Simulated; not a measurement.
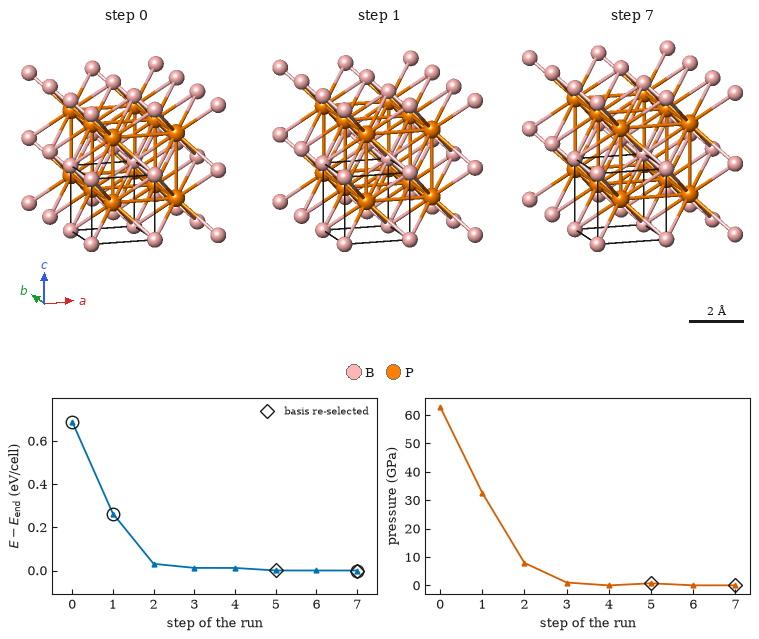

Frames of a relaxation of solid BP (built on the CsCl type), marked on the history of the run. A ball-and-stick model of the cell of the calculation, repeated 2 × 3 × 2 with one cell outlined, seen slightly off an axis.

Method: DFT, PBEsol, plane waves, PAW.

Input file:
```yaml
crystal:
  lattice:
    - [2.4745752153, 0.0, 0.0]
    - [0.0, 2.4745752153, 0.0]
    - [0.0, 0.0, 2.4745752153]
  atoms:
    - { symbol: B, position: [0.0, 0.0, 0.0] }
    - { symbol: P, position: [0.5, 0.5, 0.5] }
kpoints:
  mp_grid: { grid: [8, 8, 8] }
hamiltonian:
  xc: pbesol
scf:
  occupations: { method: fermi_dirac, width: 0.03 }
relax:
  f_tol: 0.01
  cell: {}
  max_steps: 120
```

Launched with:
```bash
dft run input.yaml --threads 2 --pin off --max-ram 29491MiB --backend cpu --events-out ev --progress --plain --runs-dir out
```

> What happens along the run?

After 5 accepted moves (7 points after the start) the energy has fallen by 0.690 eV per cell of the calculation. All forces vanish by symmetry, so only the cell relaxes. Pressure: 62.95 GPa at the start and 0.04 GPa at the end. At 2 points the geometry stayed and the basis and grid were re-selected for the new cell (energy shift of 11.6 meV per cell of the calculation at most each time). No atom moves by more than 0.005 Å relative to the cell. The volume changes by +28.4 %, with a = b = c 2.475 → 2.690 Å (+8.7 %). Among the contacts that change: P2–P2 2.475 → 2.690 Å, B1–P2 2.143 → 2.329 Å. The space group stays Pm-3m (No. 221). Energy changes below include the shifts from bases selected anew. From step 0 to 1: volume +9.7 %, energy −0.426 eV per cell of the calculation. From step 1 to 7: volume +17.1 %, energy −0.264 eV per cell of the calculation.

| step | E − E(0), meV/atom | pressure, GPa | volume, Å³/atom | note |
| --- | --- | --- | --- | --- |
| 0 | 0.00 | 62.95 | 7.577 |  |
| 1 | -212.89 | 32.61 | 8.309 |  |
| 2 | -329.29 | 7.92 | 9.271 |  |
| 3 | -338.78 | 1.03 | 9.629 |  |
| 4 | -338.92 | 0.01 | 9.687 |  |
| 5 | -344.72 | 0.75 | 9.687 | same geometry, new basis |
| 6 | -344.79 | 0.04 | 9.730 |  |
| 7 | -344.81 | 0.04 | 9.730 | same geometry, new basis |

Run time: the PBEsol relaxation behind this (2 atoms in its input) needed 2.2 s on 2 threads of AMD EPYC 7R13 (Zen 3), with a peak memory of 0.41 GiB. The host was shared, and the program was a development build.
